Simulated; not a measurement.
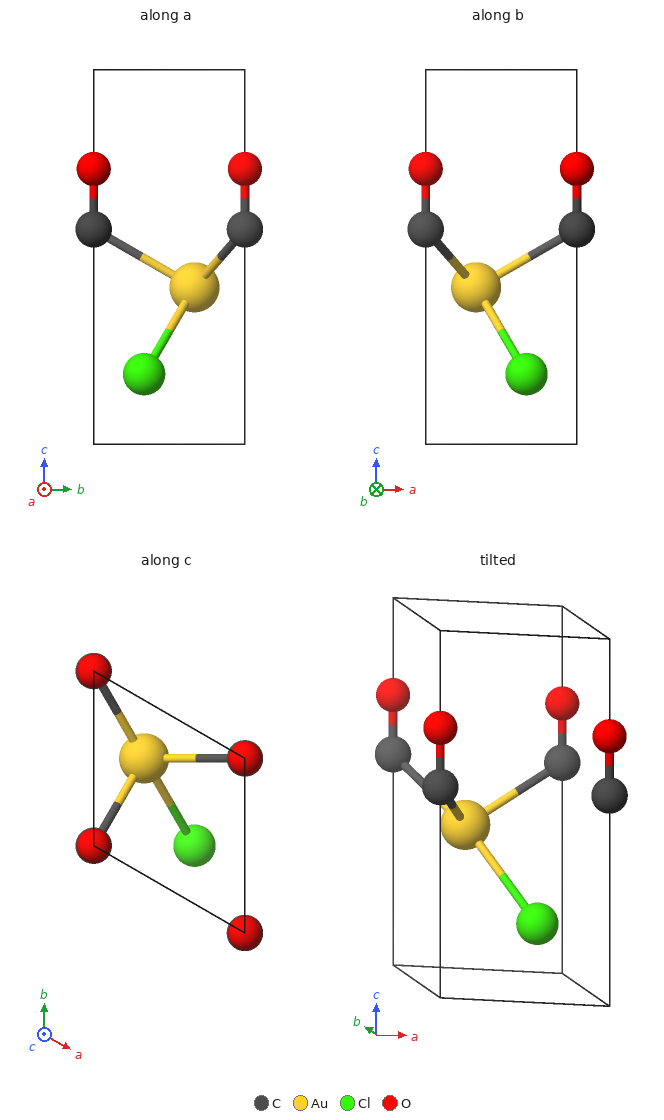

Structure drawing (ball-and-stick), viewed along the a axis, along the b axis, along the c axis and slightly off an axis. The lines enclose the conventional unit cell; boundary atoms appear with their images.

Lattice parameters: a = 3.3992 Å, b = 3.3992 Å, c = 7.2893 Å, α = 90.000°, β = 90.000°, γ = 120.000°.

### Reconstruct the structure as a CIF with its space group and independent sites, with free fractional coordinates to two decimals.

```cif
data_structure
_symmetry_space_group_name_H-M 'P 3 m 1'
_symmetry_Int_Tables_number 156
_cell_length_a 3.3992
_cell_length_b 3.3992
_cell_length_c 7.2893
_cell_angle_alpha 90.000
_cell_angle_beta 90.000
_cell_angle_gamma 120.000
_cell_volume 72.94
loop_
_atom_site_label
_atom_site_type_symbol
_atom_site_symmetry_multiplicity
_atom_site_Wyckoff_symbol
_atom_site_fract_x
_atom_site_fract_y
_atom_site_fract_z
_atom_site_occupancy
C1 C 1 a 0.00 0.00 0.57 1
Au1 Au 1 b 0.3333 0.6667 0.42 1
Cl1 Cl 1 c 0.6667 0.3333 0.19 1
O1 O 1 a 0.00 0.00 0.74 1
```

Provenance: a structure type filled with these elements by a generator (whether the compound takes this form wasn't checked). Atoms and cell were optimised with DFT PBEsol, scalar-relativistic, plane waves, PAW.

Time and hardware: the PBEsol cell relaxation behind this (4 atoms in its input) took 2.6 min of wall time on one thread of Arm Neoverse V1, with a peak memory of 0.47 GiB. The command was `dft run input.yaml --threads 1 --pin off --max-ram 2560MiB --backend cpu --events-out ev --progress --plain --runs-dir out`. The host was shared, and the program was a development build.
